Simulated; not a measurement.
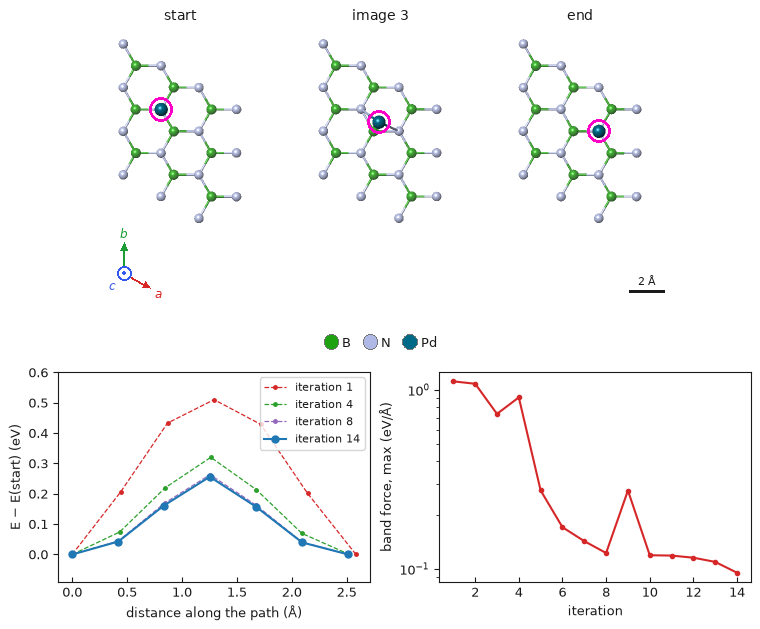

NEB run on Pd on hBN monolayer (19 atoms in the cell). Images are numbered from 0 (start) to 6 (end). The plot follows the band through its iterations. The picture is a ball-and-stick view of the simulation cell, with the vacuum cut short (origin moved), seen along the c axis. The moving atom is ringed, with any periodic copies. Bonds to atoms that aren't drawn are left out.

Theory: DFT PBEsol, scalar-relativistic, plane waves, PAW. Settings: plane-wave cutoff 420 eV; k-point mesh 2 × 2 × 1; Gaussian smearing 0.02 eV; 5 movable images; climbing image; force threshold 0.05 eV/Å; iteration limit 14; optimiser L-BFGS; starting path by image-dependent pair potential.

Question: Judge this run.

Answer: The result isn't final. The band hadn't converged when the run stopped after 14 iterations. The largest component of the band force went from 1.1 to 0.095 eV/Å. The barrier read from it is provisional, though the highest image hardly moved in the last two iterations. The first iteration put the highest image at 0.510 eV. The barrier is about 0.256 eV in both directions, with image 3 at the top; the ends have the same energy.

Limits of the set-up: the periodic images lie only 7.5 Å apart, so the values are limited by the cell's size.

The run took about 10 core-minutes on a shared host.
